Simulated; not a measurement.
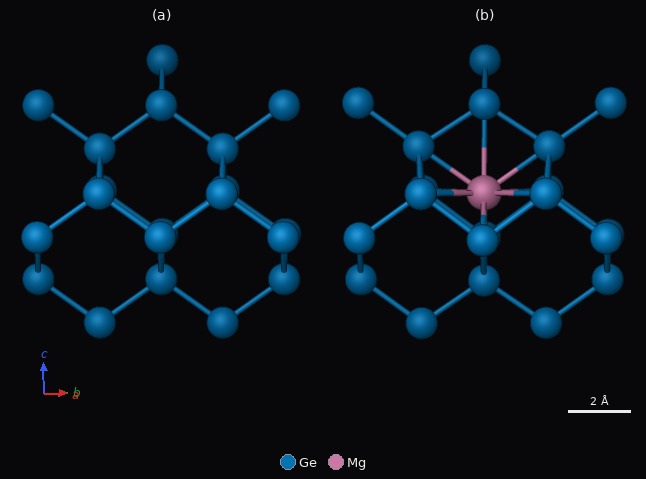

Left: perfect Ge. Right: the same region with one point defect, after relaxing the atoms in a supercell of 64 sites. The picture is a ball-and-stick view of the atoms within 5.4 Å of one point, in a slice 4.2 Å thick across the line of sight, seen from a free direction.

Method: DFT, PBEsol, PAW, plane waves. Set-up: plane-wave cutoff 420 eV; k-point mesh 1 × 1 × 1; mesh shifted by (0.25, 0.25, 0.25); no spin polarisation. Fermi-Dirac smearing of 0.01 eV. The axes drawn are those of the host's conventional cell.

> What kind of defect was made?

An extra magnesium atom is put between the host's atoms (an interstitial).

The charge state of the cell is 0.

> How does the lattice respond?

The Mg atom starts at a place that has, in the undisturbed host, about 10 Ge at 2.45 to 2.84 Å around it and ends with 10 Ge at 2.61 to 2.89 Å. Of the host's atoms, a germanium atom moves furthest from its site, by 0.16 Å.

The PBEsol relaxation behind this (65 atoms in its input) took 8.2 s of wall time on one NVIDIA GB300 GPU, with 8 threads of Arm Neoverse V2. The machine was shared, so the time is rough. The program was a development build.
